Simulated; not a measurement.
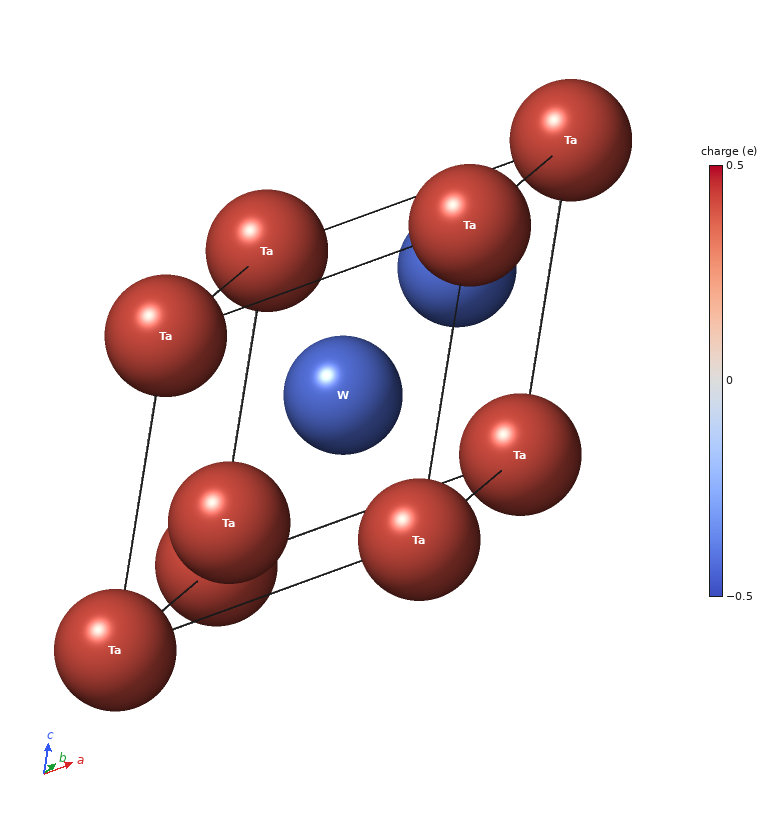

Spheres-only drawing of the structure, looking slightly off an axis. The wireframe shows the simulation cell. The atoms of this TaW cell are coloured by their Bader charge.

Setup: DFT PBEsol, scalar-relativistic, plane waves, PAW; E_cut = 420 eV, a 12×12×12 mesh of k-points, Gaussian smearing of 0.1 eV, no spin polarisation.

> Summarise the charge transfer.

Most positive: Ta; most negative: W. Charges: about Ta +0.4 e; W -0.4 e.

The structure was taken from a random cell made by a generator, so it need not be a real form of the compound. Earlier steps of the study, as a rule a relaxation of our own, may have changed the cell and positions, so they can lie some per cent off the listed ones. A calculation with the program used it as input.

At this level of theory the run's own cell isn't at rest (stretched, at -8 GPa), so its distances can differ from those at equilibrium, the more so the softer the solid.

A run of the PBEsol single point behind this (4 atoms in its input) took 68 s (wall time) on one thread of Arm Neoverse V2, with a peak memory of 0.46 GiB. The host was shared, so the time is rough. The program was a development build.
